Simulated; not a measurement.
A series of calculations on Te₃₂Sn₃₃

## 1. Relaxation

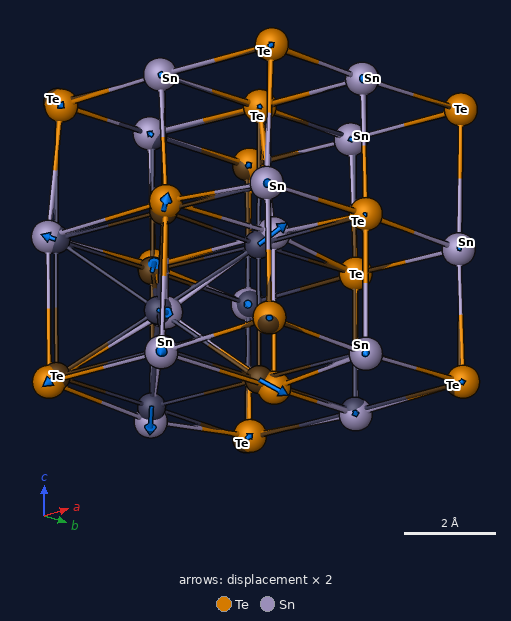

A relaxation of a defect cell of composition Te₃₂Sn₃₃ (cell charge +1). The starting structure is drawn faded, the final one solid; blue arrows show the displacements, 2 times their true length.

The picture is a ball-and-stick view of the atoms within 5.8 Å of the atom that moves most (axes of the cell of the calculation (origin shifted)), seen from a free direction.

Computed with an electronic-structure code, DFT, PBEsol, PAW, plane waves. Settings: plane-wave cutoff 420 eV; k-point mesh 1 × 1 × 1; mesh shifted by (0.25, 0.25, 0.25); collinear spin; atoms relaxed in a fixed cell; force threshold 0.03 eV/Å; at most 80 steps.

Describe the change and its energy.

A Sn atom moves most: 0.42 Å along [1 1 1]. By element the largest moves are Sn 0.42 Å, Te 0.40 Å. The lattice vectors keep their values. Near-neighbour distances that change, for instance: Sn–Te 3.145 → 3.608 Å, Sn–Te 3.114 → 3.560 Å, Sn–Te 3.128 → 3.570 Å, Sn–Te 2.752 → 3.177 Å. Among the angles between lasting bonds that change: Te–Sn–Sn 126.5° → 115.0°, Sn–Sn–Sn 109.6° → 119.0°, Te–Sn–Te 88.9° → 97.9°. The energy falls by 2.963 eV per cell of the calculation in 9 geometry steps. Largest force component: 1.6 eV/Å at the start, 0.025 eV/Å at the end. Cost: 39 s on 1 × NVIDIA GB300 Max-Q with 8 threads of Arm Neoverse-V2, peak memory 2.6 GiB.

Limits of the set-up: the cell is charged, on a uniform background, and energies carry no finite-size correction.

## 2. Relaxation

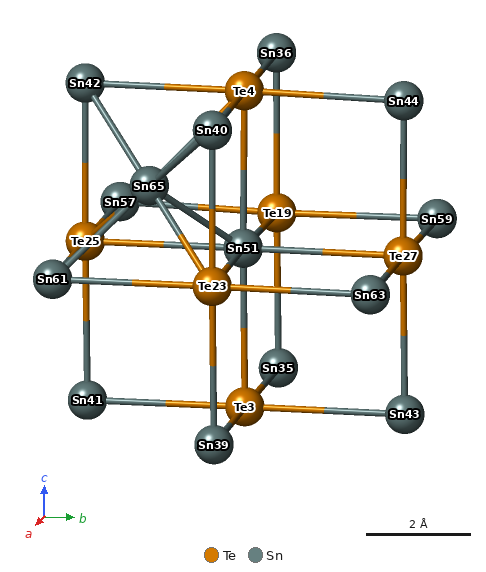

This is the input geometry for a relaxation of a defect cell of composition Te₃₂Sn₃₃. The picture is a ball-and-stick view of the atoms within 5.0 Å of the atom that moves most (axes of the cell of the calculation (origin shifted)), seen slightly off an axis.

The calculation used DFT, PBEsol, PAW, plane waves.

Settings: plane-wave cutoff 420 eV; k-point mesh 1 × 1 × 1; mesh shifted by (0.25, 0.25, 0.25); no spin polarisation; atoms relaxed in a fixed cell; force threshold 0.03 eV/Å; at most 80 steps.

```
CELL_PARAMETERS angstrom
12.56900 0.00000 0.00000
0.00000 12.56900 0.00000
0.00000 0.00000 12.56900
ATOMIC_POSITIONS crystal
Te 0.24858 0.99978 0.00044
Te 0.25115 0.00084 0.50305
Te 0.25073 0.49987 0.99916
Te 0.25056 0.49905 0.50119
Te 0.74984 0.99982 0.99846
Te 0.75043 0.99797 0.49932
Te 0.75038 0.49895 0.99935
Te 0.74934 0.49886 0.49916
Te 0.99850 0.25167 0.00322
Te 0.99956 0.25027 0.49929
Te 0.99887 0.74909 0.00132
Te 0.99936 0.75156 0.50130
Te 0.49956 0.24820 0.00055
Te 0.50108 0.24892 0.50170
Te 0.50227 0.74958 0.00188
Te 0.50171 0.74957 0.50122
Te 0.00242 0.00188 0.24999
Te 0.99894 0.00130 0.75074
Te 0.99935 0.49801 0.24728
Te 0.00055 0.49981 0.74893
Te 0.49998 0.99931 0.25057
Te 0.49898 0.99871 0.75181
Te 0.50068 0.50031 0.25004
Te 0.49981 0.50159 0.74766
Te 0.24945 0.24801 0.24949
Te 0.24996 0.25062 0.75312
Te 0.24851 0.74883 0.25058
Te 0.24998 0.74764 0.75012
Te 0.74887 0.24991 0.25139
Te 0.74911 0.24883 0.75143
Te 0.75062 0.74804 0.24958
Te 0.75212 0.75106 0.74896
Sn 0.00133 0.00358 0.99932
Sn 0.00229 0.00105 0.49751
Sn 0.99871 0.50036 0.00080
Sn 0.99856 0.49727 0.50119
Sn 0.49946 0.00144 0.99891
Sn 0.49867 0.00142 0.49770
Sn 0.49841 0.50258 0.99820
Sn 0.49943 0.50033 0.49780
Sn 0.24982 0.25152 0.99724
Sn 0.24901 0.24784 0.50062
Sn 0.25013 0.75186 0.99943
Sn 0.25165 0.75057 0.49798
Sn 0.75255 0.25314 0.00105
Sn 0.74791 0.25082 0.50049
Sn 0.75024 0.75118 0.99994
Sn 0.74986 0.74999 0.49762
Sn 0.24877 0.99871 0.24730
Sn 0.25212 0.00050 0.75071
Sn 0.25042 0.49714 0.25095
Sn 0.24973 0.50148 0.74995
Sn 0.75396 0.99908 0.24959
Sn 0.74832 0.00054 0.74688
Sn 0.74937 0.50047 0.24967
Sn 0.74926 0.50161 0.75146
Sn 0.99996 0.25104 0.25283
Sn 0.99781 0.25199 0.74847
Sn 0.99997 0.75083 0.25062
Sn 0.99929 0.75031 0.75111
Sn 0.49903 0.24838 0.24855
Sn 0.50066 0.24840 0.74967
Sn 0.50226 0.74988 0.24955
Sn 0.50025 0.75133 0.75110
Sn 0.37574 0.37515 0.37408
```

**What does the optimiser find from here?**

Sn51 moves most: 0.61 Å along [−1 1 −1]. By element the largest moves are Sn 0.61 Å, Te 0.46 Å. The cell doesn't change. Among the contacts that change: Te4–Sn51 3.145 → 3.686 Å, Te23–Sn51 3.146 → 3.684 Å, Te23–Sn40 3.114 → 3.609 Å, Te4–Sn40 3.128 → 3.611 Å. Bond angles that change, for instance: Te3–Sn51–Te19 89.2° → 108.3°, Te27–Sn51–Sn65 125.1° → 108.7°, Te3–Sn51–Te27 89.3° → 102.5°. After 7 geometry steps the energy has fallen by 2.915 eV per cell of the calculation. Largest force component: 1.7 eV/Å at the start, 0.016 eV/Å at the end. Cost: 19 s on 1 × NVIDIA GB300 Max-Q with 8 threads of Arm Neoverse-V2, peak memory 2.4 GiB.

Step by step:

```tsv
step	E − E(0), meV/atom	largest force component, eV/Å
0	0.00	1.6750
1	-36.08	0.5284
2	-42.68	0.1415
3	-43.05	0.2844
4	-44.33	0.1011
5	-44.60	0.1537
6	-44.78	0.0694
7	-44.84	0.0158
```

The end point in the same view:

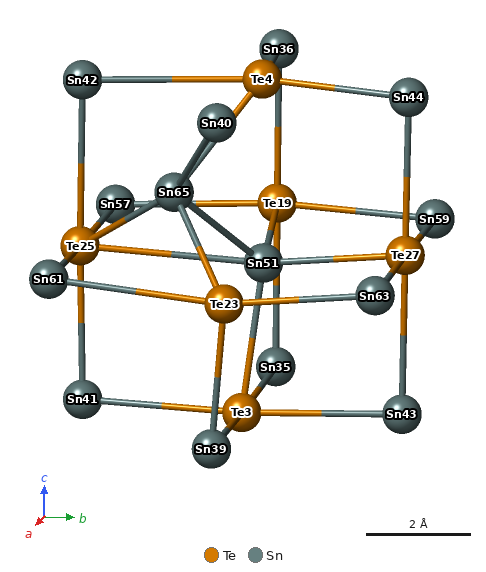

## 3. Defect

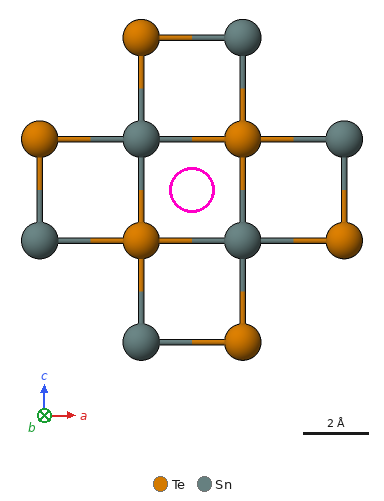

Perfect SnTe. Style: ball-and-stick. Shown: the atoms within 6.0 Å of one point, in a slice 5.0 Å thick across the line of sight, along the b axis.

All numbers below come from DFT, PBEsol, PAW, plane waves. Settings: plane-wave cutoff 420 eV; k-point mesh 1 × 1 × 1; mesh shifted by (0.25, 0.25, 0.25); no spin polarisation. Fermi-Dirac smearing of 0.01 eV. A uniform background neutralises the charged cell. The axes drawn are those of the host's conventional cell.

An extra tin atom is put between the host's atoms (an interstitial) at the ringed place, in charge state +2. The supercell has 64 sites, and the atoms are relaxed at the host's cell.

Q: Predict the relaxed surroundings of the defect.

A: The Sn atom starts at a place that has, in the undisturbed host, about 4 Sn at 2.72 Å, 4 Te at 2.72 Å around it and ends with 4 Sn at 2.96 to 3.08 Å, 4 Te at 2.99 to 3.16 Å. Of the host's atoms, a tin atom moves furthest from its site, by 0.48 Å. The Sn atom itself moves about 0.24 Å from where it was put, the exact value depending on how a shift of the host is counted.

The relaxed defect, seen from the same direction:

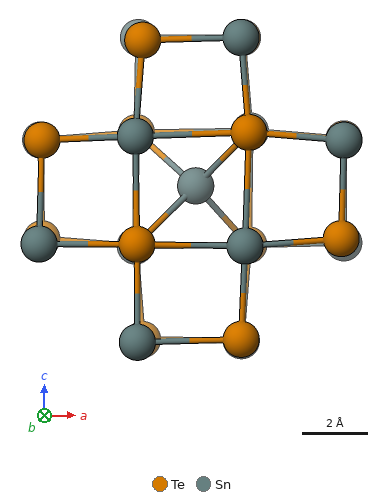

Limits of the set-up: the cell is charged, on a uniform background, and energies carry no finite-size correction.
